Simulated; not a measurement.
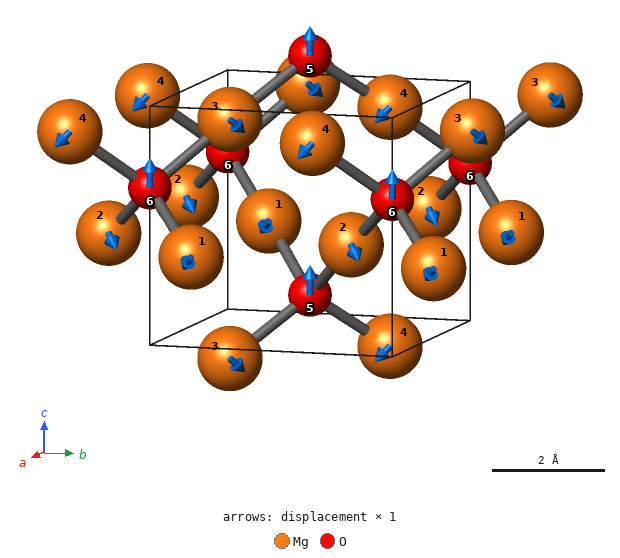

This is a relaxation of crystalline Mg2O (built on the random type) (coarse preliminary run). The starting structure is drawn; blue arrows show the displacements (the part carried along by the change of the cell is left out), at their true length.

A ball-and-stick model of the cell of the calculation, seen slightly off an axis.

Case: random cell with space group P4_2nm (No. 102).

The calculation used an electronic-structure code, DFT PBE, scalar-relativistic, plane waves, PAW. Settings: plane-wave cutoff 420 eV; k-point mesh 4 × 4 × 4; occupations gaussian; smearing width 0.1 eV; no spin polarisation; cell and atoms relaxed; force threshold 0.04 eV/Å; at most 70 steps.

**What happened in the run?**

After 23 accepted moves (26 points after the start) the energy has fallen by 1.221 eV per cell of the calculation. The largest force component goes from 0.36 to 0.01 eV/Å. Pressure: 10.88 GPa at the start and 0.18 GPa at the end. The line search rejected the trial step at point 23 of the run, counted from 0. The SCF was repeated twice at an unchanged geometry on a basis and grid sized afresh for the cell, which shifted the energy by 0.107 eV per cell of the calculation at most. The largest moves relative to the cell, 0.54 Å, are those of O5 and O6. O5 goes along +c. By element the largest moves are O 0.54 Å, Mg 0.41 Å. The volume changes by −5.7 %, with a = b 4.575 → 5.212 Å (+13.9 %), c 4.343 → 3.157 Å (−27.3 %). Some distances before and after: Mg1–O6 3.673 → 2.200 Å, Mg1–O6 (another image) 1.926 → 2.195 Å, Mg1–O5 1.971 → 2.156 Å. New near contacts form: Mg1–O6 (3.67 → 2.20 Å), Mg2–O6 (3.67 → 2.20 Å), Mg3–O5 (3.67 → 2.20 Å), Mg4–O5 (3.67 → 2.20 Å). Bond angles that change, for instance: Mg3–O6–Mg4 110.3° → 179.8°, O5–Mg3–O6 178.0° → 134.3°, Mg1–O6–Mg2 114.2° → 88.3°. The space group (tolerance 0.01 Å) goes from P4_2nm (No. 102) to P4_2/mnm (No. 136). The run took 100 s on 1 thread of Intel(R) Xeon(R) Platinum 8375C CPU @ 2.90GHz (Ice Lake), with other jobs on the host, peak memory 0.4 GiB.
